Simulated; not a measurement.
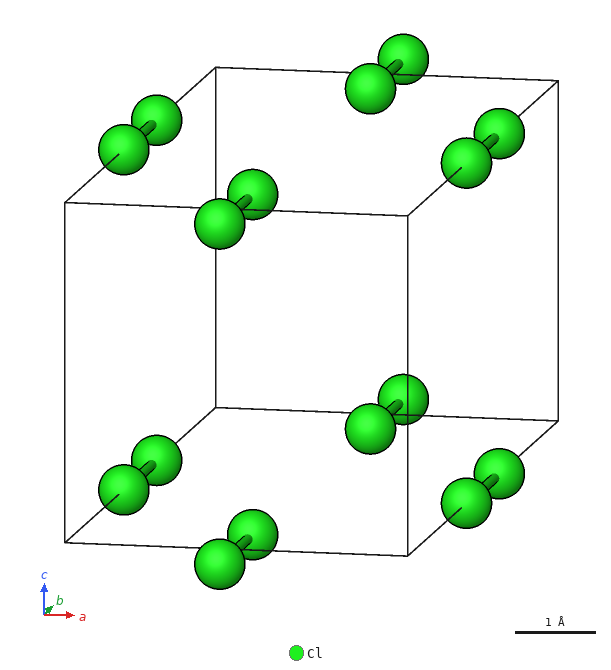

Structure drawing (ball-and-stick), viewed slightly off an axis. The conventional unit cell is outlined; an atom on or near a face, edge or corner is repeated at each equivalent position. Every bond is drawn to its end, so some atoms lie outside the box. Cell: a = 4.38 Å, b = 9.24 Å, c = 4.33 Å, α = 90.00°, β = 90.00°, γ = 90.00°.

Provenance: a random cell made by a generator, so it need not be a real form of the element. Earlier steps of the study, as a rule a relaxation of our own, may have changed the cell and positions, so they can lie some per cent off the listed ones. It was the input of a calculation with the program.

Notes on the structure:

The element is chlorine. Space group Cmmm (No. 65), lattice base-centred orthorhombic. The cell holds four atoms. Cl is linked to one Cl at about 2.0 Å. The bonds build separate Cl2 groups.

Setup: unnamed code, DFT LDA, scalar-relativistic, plane waves, PAW; plane-wave cutoff 420 eV, k-points about 0.24 Å⁻¹ apart, Gaussian smearing of 0.02 eV, no spin polarisation.

What does the calculation say: metal or gapped?

A semiconductor at this level, with a gap of 1.63 eV, indirect.

Has the structure come to rest?

No. The largest force is 0.24 eV/Å, on Cl. The pressure is -1.3 GPa, so the cell would contract. The stress isn't hydrostatic: its largest component is 2.6 GPa in size.

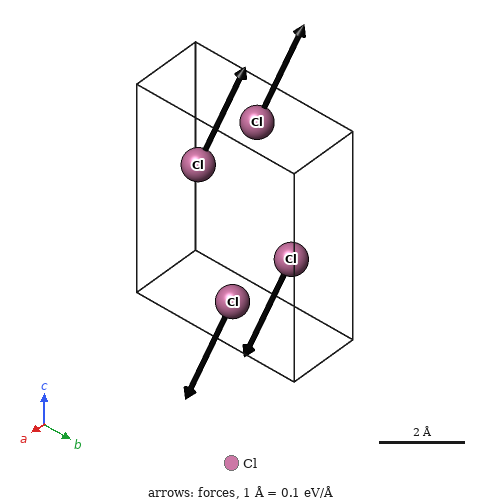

The forces as arrows. The run's cell of 2 atoms is drawn in a reduced setting, so axes and origin can differ from the first picture.

The LDA single point behind this (2 atoms in its input) took 59 s of wall time on one thread of Intel Xeon at 2.5 GHz (Skylake/Cascade Lake), with a peak memory of 0.42 GiB. The command was `dft run input.yaml --threads 1 --pin off --max-ram 2560MiB --backend cpu --events-out ev --progress --plain --runs-dir out`. The host was shared with other jobs. The program was a development build.
